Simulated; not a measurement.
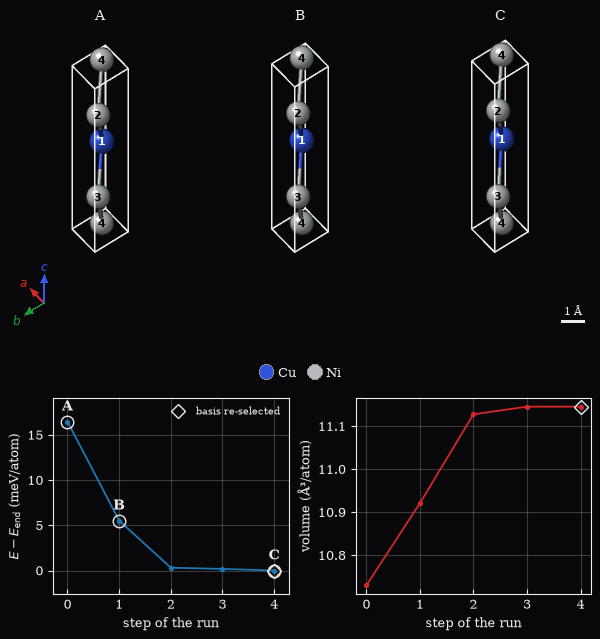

Frames of a relaxation of a crystal of CuNi3 (a generated structure, set up in P-6m2) (coarse preliminary run), marked on the history of the run. A ball-and-stick model of the cell of the calculation, seen from a free direction.

All numbers below come from DFT PBE, scalar-relativistic, plane waves, PAW. Set-up: plane-wave cutoff 420 eV; k-point mesh 6 × 6 × 2; occupations gaussian; smearing width 0.1 eV; collinear spin; cell and atoms relaxed; force threshold 0.04 eV/Å; at most 70 steps.

Describe the path.

Answer. After 3 accepted moves (4 points after the start) the energy has fallen by 16.5 meV per atom. The largest force component goes from 0.42 to 0.0057 eV/Å. Pressure: 7.46 GPa at the start and −0.01 GPa at the end. At 1 point the geometry stayed and the basis and grid were re-selected for the new cell (energy shift of 0.2 meV per atom at most each time). The largest moves relative to the cell, 0.042 Å, are those of Ni2 and Ni3. Ni3 goes along −c. Cu stays in place. Cell: a = b 2.483 → 2.495 Å (+0.5 %), c 8.035 → 8.269 Å (+2.9 %). Volume +3.9 %. Near-neighbour distances that change, for instance: Cu1–Ni2 2.468 → 2.555 Å, Ni2–Ni4 2.468 → 2.485 Å, Ni2–Ni2 2.483 → 2.495 Å, Cu1–Cu1 2.483 → 2.495 Å. The space group stays P-6m2 (No. 187). The program noted that the starting moments weren't kept. From step 0 to 1: volume +1.8 %, energy −11.0 meV per atom. From step 1 to 4: Ni atoms move most (0.03 Å), volume +2.1 %, energy −5.5 meV per atom.

Limits of the set-up: the k-point mesh is coarse for a cell with partly filled bands.

The PBE cell relaxation behind this (4 atoms in its input) took 97 s of wall time on one thread of Arm Neoverse N1, with a peak memory of 0.34 GiB. Launch command: `dft run input.yaml --threads 1 --pin off --max-ram 2560MiB --backend cpu --events-out ev --progress --plain --runs-dir out`. The host was shared, and the program was a development build.
